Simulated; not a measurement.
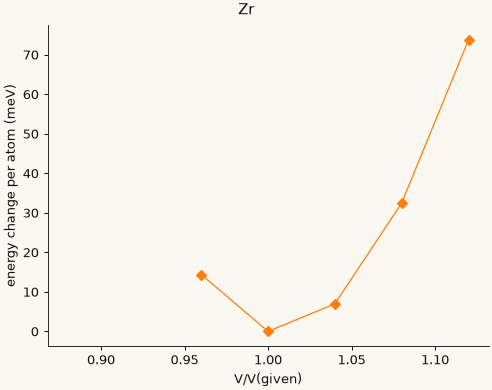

The figure shows the energy change per atom against V/V(given) for Zr, space group Fm-3m (No. 225).

Cell as given: a = 3.203 Å, b = 3.203 Å, c = 3.203 Å, α = 60.00°, β = 60.00°, γ = 60.00°; 1 atom.

Calculation: plane-wave DFT, scalar-relativistic PAW made under PBE with cores redone for the functional, no dispersion; the given relaxed cell is scaled uniformly, energy at zero smearing counts from the unscaled cell, pressure at the given Fermi-Dirac smearing is positive in compression. Level: r2SCAN, spin-polarised. The state reached is without moments.

- wave cutoff: 500 eV
- smearing width: 0.05 eV
- k mesh: 13×13×13

V(given) is 23.24 Å³/atom.

The points at V/V(given) 0.88 and 0.92 are left out of the plot. What values does the calculation give there?

```csv
V/V(given),energy change per atom (meV)
0.88,120
0.92,53
```

Limits of the calculation: search for a lower magnetic state is off.

Run times: 7 timed runs behind this (r2SCAN equation of state) needed 6.4 to 8.8 s of wall time each (median 6.8 s), on 2 threads of Arm Neoverse V1. The hosts were shared, so the times are rough. The program was a development build.
